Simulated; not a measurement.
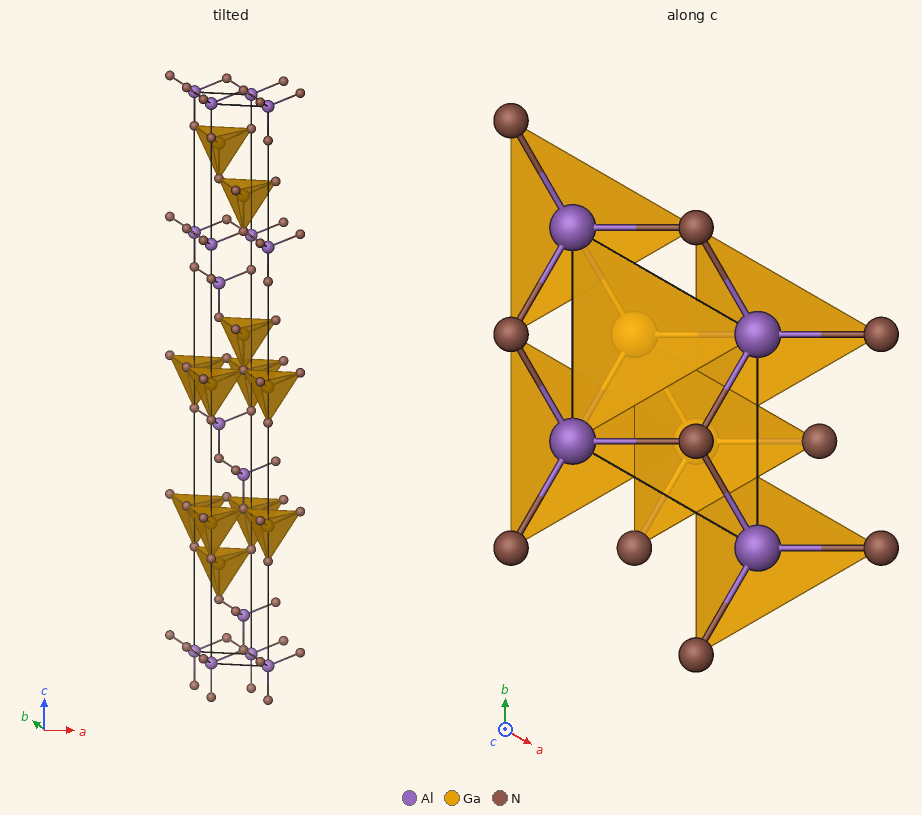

Figure: polyhedral view slightly off an axis and along the c axis. The edges of the conventional unit cell are marked. Some atoms of the next cells are drawn as well.

AlGaN₂, space group R3m (No. 160), a = 3.135 Å, b = 3.135 Å, c = 30.732 Å, α = 90.00°, β = 90.00°, γ = 120.00°. Origin of the cell: a structure type filled with these elements by a generator (whether the compound takes this form wasn't checked). Earlier steps of the study, as a rule a relaxation of our own, may have changed the cell and positions, so they can lie some per cent off the listed ones. The program was used for an electronic-structure calculation on it.

This one geometry was computed with an electronic-structure code (DFT, plane waves, PAW) at five levels of theory: PBE, PBE0, r2SCAN, HSE06 and PBE with spin-orbit coupling. It was relaxed beforehand with r2SCAN.

Q: Which level gives the highest pressure at this volume, and what does that say about its equilibrium volume?

A: Highest: PBE (5.4 GPa) and PBE with spin-orbit coupling (5.4 GPa), which points to the largest equilibrium volume. Lowest, with the smallest volume: PBE0 (-0.4 GPa), r2SCAN (0.0 GPa) and HSE06 (-0.3 GPa). Levels within 0.5 GPa of each other can't be told apart.

Q: How does the band gap change with the level of theory?

A: PBE with spin-orbit coupling: a gap of 2.58 eV, direct; PBE: a gap of 2.58 eV, direct; r2SCAN: a gap of 3.07 eV, direct; HSE06: a gap of 3.87 eV, direct; PBE0: a gap of 4.58 eV, direct.

Q: Collect the results in a table.

A:
| level | cutoff (eV) | k-mesh of the run's cell | gap (eV) | pressure (GPa) |
| --- | --- | --- | --- | --- |
| PBE | 420 | 10×10×10 | 2.58 | 5.4 |
| PBE0 | 420 | 6×6×6 | 4.58 | -0.4 |
| r2SCAN | 500 | 10×10×10 | 3.07 | 0.0 |
| HSE06 | 420 | 6×6×6 | 3.87 | -0.3 |
| PBE with spin-orbit coupling | 420 | 10×10×10 | 2.58 | 5.4 |

Gaps are taken on the k-mesh, the band path or extra points of each run.

Run times: 5 timed runs behind this (inputs of 8 atoms) needed 7.3 s to 2.8 min of wall time each (median 32 s), on 4 threads of AMD EPYC 9R14 (Zen 4). Of these: PBE band structure, 7.3 s; r2SCAN single point, 9.7 s; HSE06 single point, 2.7 min; PBE0 single point, 2.8 min. Launch command: `dft run input.yaml --threads 4 --pin off --max-ram 6451MiB --backend cpu --events-out ev --progress --plain --runs-dir out`. The times give a sense of scale, and aren't a controlled comparison. The hosts were shared, so the times are rough. The program was a development build.
